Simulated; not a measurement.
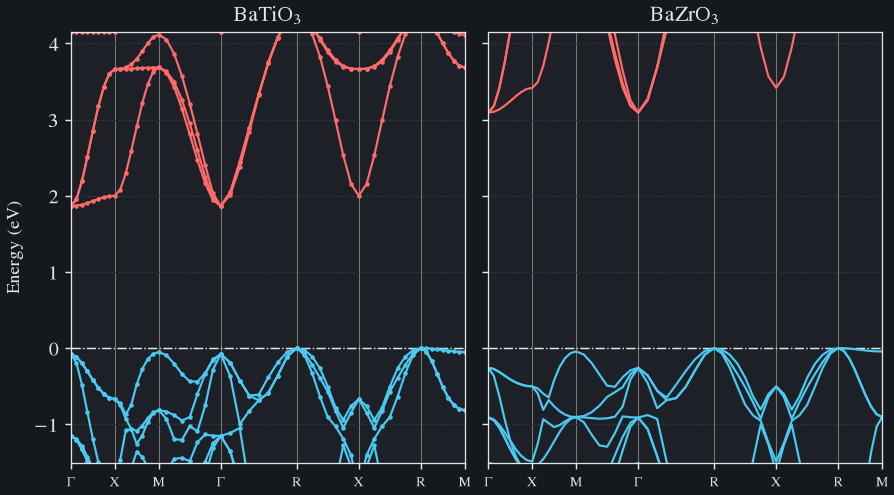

Band structures of two compounds with space group Pm-3m and 5 atoms in the cell that differ in one element, each in its own cell. Zero is the valence-band top, or the Fermi level for a metal. Method: DFT with PBE, PAW plane waves, no spin polarisation.

Q: What does putting Zr in place of Ti do to the gap?

A: Gaps along the path: BaTiO₃ 1.86 eV (indirect), at 12.5 Å³ per atom; BaZrO₃ 3.09 eV (indirect), at 15.7 Å³ per atom. Going from Ti to the heavier Zr widens the gap by 1.23 eV.

BaTiO₃ and BaZrO₃: the structure was built from a prototype or by substitution, so it need not be a known phase.

Run times: of two timed runs behind this (inputs of 5 atoms), the shorter took 30 s of wall time and the longer 36 s, on one thread (processor not recorded). The program was a development build.
